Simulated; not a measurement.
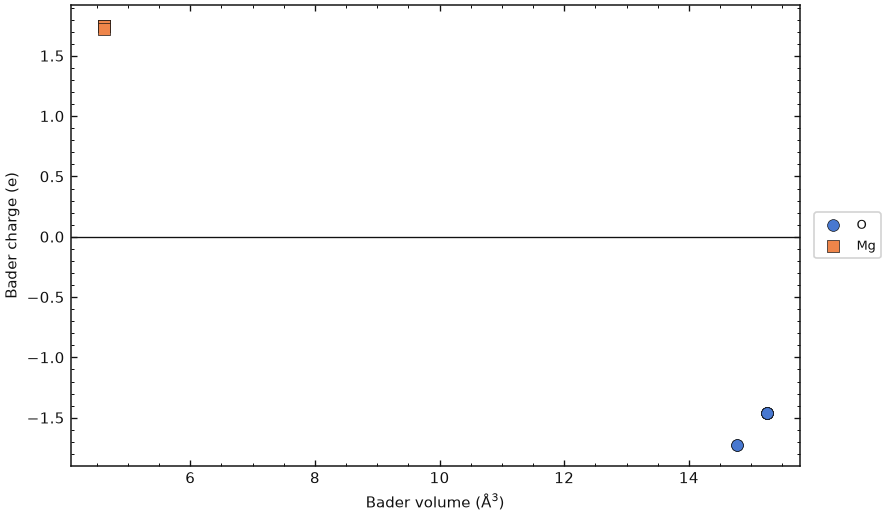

Bader charges of the atoms (positive: electrons lost), against the volumes of their basins.

The material is Mg7O8 (defect cell), 15 atoms in the cell.

Level of theory: DFT with r2SCAN, PAW plane waves, spin-polarised, 5×5×5 k mesh, 500 eV cutoff.

**Which way does charge flow, and how much?**

The Bader charges are Mg +1.74 e and O from −1.73 to −1.46 e. Electrons move from Mg to O, 12.2 e a cell.

**Are all O atoms alike?**

The charges of the O atoms differ by up to 0.26 e, so they sit on unlike sites.

**Which atoms take the most room?**

O has the largest basins, 15.1 Å³ on average, and Mg the smallest, 4.6 Å³.

The atoms aren't at rest in this cell (largest force 1.2 eV/Å), so the relaxed material can differ.

Run time: the run behind this (15 atoms in its input) took 53 s of wall time on 2 threads of Arm Neoverse V2. The host was shared, and the program was a development build.
